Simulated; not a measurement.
```cif
data_structure
_symmetry_space_group_name_H-M 'P 1'
_symmetry_Int_Tables_number 1
_cell_length_a 3.1420
_cell_length_b 3.1420
_cell_length_c 8.8600
_cell_angle_alpha 90.000
_cell_angle_beta 90.000
_cell_angle_gamma 90.000
_cell_volume 87.47
loop_
_atom_site_label
_atom_site_type_symbol
_atom_site_fract_x
_atom_site_fract_y
_atom_site_fract_z
_atom_site_occupancy
Al1 Al 0.50000 0.50000 0.25417 1
Al2 Al 0.00000 0.00000 0.50000 1
Al3 Al 0.50000 0.50000 0.74583 1
Ga1 Ga 0.00000 0.00000 0.00000 1
N1 N 0.50000 0.00000 0.13279 1
N2 N 0.00000 0.50000 0.37697 1
N3 N 0.50000 0.00000 0.62303 1
N4 N 0.00000 0.50000 0.86721 1
```

Space group P-4m2; a structure generated by program, which may or may not match a known phase.

Theory: DFT PBE, scalar-relativistic, plane waves, PAW.

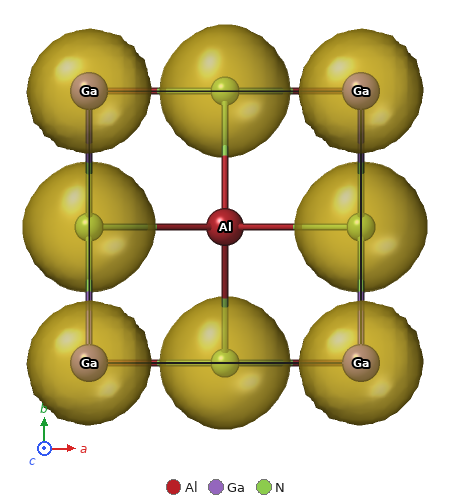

Al3GaN4. Isosurface of the valence charge density (pseudo) at 1 e/Å³ (yellow), seen along the c axis. Sticks mark near contacts.

The density is the valence pseudo-density of a PAW calculation; it isn't the true density close to the nuclei.

### What does this surface tell about the bonding?

At this value the density breaks into separate islands; it holds about 55 % of the electrons treated as valence (semicore included). It bridges none of the near contacts. It is pinched off along the sampled Al–N (1.90 Å) and Ga–N (1.96 Å) contacts. On the grid the lowest density along these lines, outside the cores, is 0.56 e/Å³ (Al–N, 1.90 Å) and 0.7 e/Å³ (Ga–N, 1.96 Å).

### Does the calculation make it a metal, or give it a gap?

It is gapped, with a Kohn–Sham gap of 3.2 eV at the computed k-points, an upper bound to the gap of this method.

The PBE cell relaxation behind this (8 atoms in its input) took 2.3 s of wall time on 4 threads of AMD EPYC 9R45 (Zen 5), with a peak memory of 0.5 GiB. Launch command: `dft run input.yaml --threads 4 --pin off --max-ram 8192MiB --backend cpu --events-out ev --progress --plain --runs-dir out`. The host was shared, and the program was a development build.
